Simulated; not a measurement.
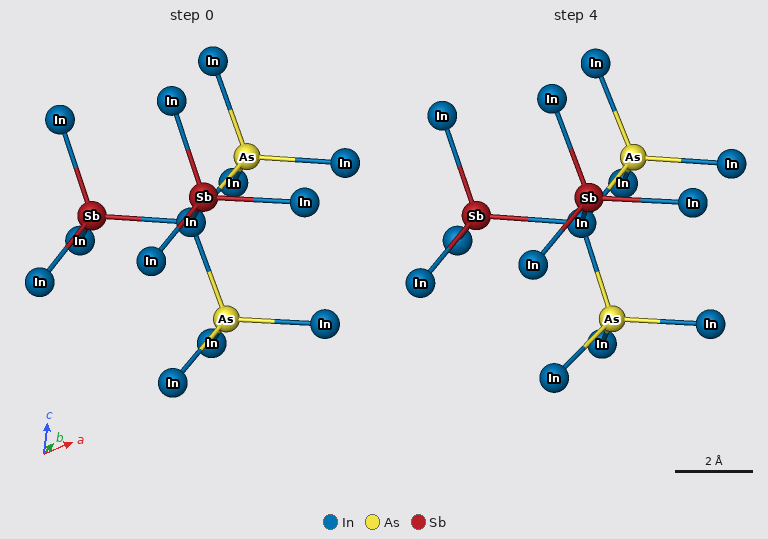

The structure of crystalline In64As52Sb12 (a generated structure, set up in P1) before (left) and after (right) a relaxation, at one scale.

Style: ball-and-stick. Shown: the atoms within 5.0 Å of the atom that moves most (axes of the cell of the calculation (origin shifted)), slightly off an axis.

The calculation used an electronic-structure code, DFT, PBEsol, PAW, plane waves. Settings: plane-wave cutoff 420 eV; k-point mesh 1 × 1 × 1; mesh shifted by (0.5, 0.5, 0.5); no spin polarisation; cell relaxed at fixed shape; force threshold 0.03 eV/Å; at most 80 steps.

Summarise the run.

Answer. The energy falls by 3.472 eV per cell of the calculation in 4 geometry steps. The largest force component goes from 1.7 to 0.013 eV/Å. The pressure goes from 0.31 to −0.01 GPa. The atom that moves furthest relative to the cell is an In atom (0.21 Å along [3 2 −2]). By element the largest moves are In 0.21 Å, As 0.12 Å, Sb 0.07 Å. The volume changes by −0.1 %, with a = b = c 17.450 → 17.445 Å (0.0 %). Near-neighbour distances that change, for instance: In–Sb 2.642 → 2.791 Å, In–Sb 2.671 → 2.789 Å, In–Sb 2.640 → 2.751 Å, As–In 2.726 → 2.626 Å. Bond angles that change, for instance: Sb–In–Sb 110.3° → 102.8°, As–In–As 108.6° → 113.7°, In–Sb–In 107.1° → 111.8°. The space group stays P1 (No. 1).

Cost: the run behind this (128 atoms in its input) took 21 s (wall time) on one NVIDIA GB300 GPU, with 8 threads of Arm Neoverse V2. The command was `dft run in.yaml --threads 8 --pin off --max-ram 118750MiB --runs-dir r --events-out ev --progress --plain --backend cuda --devices 0,`. The host was shared, so the time is rough. The program was a development build.
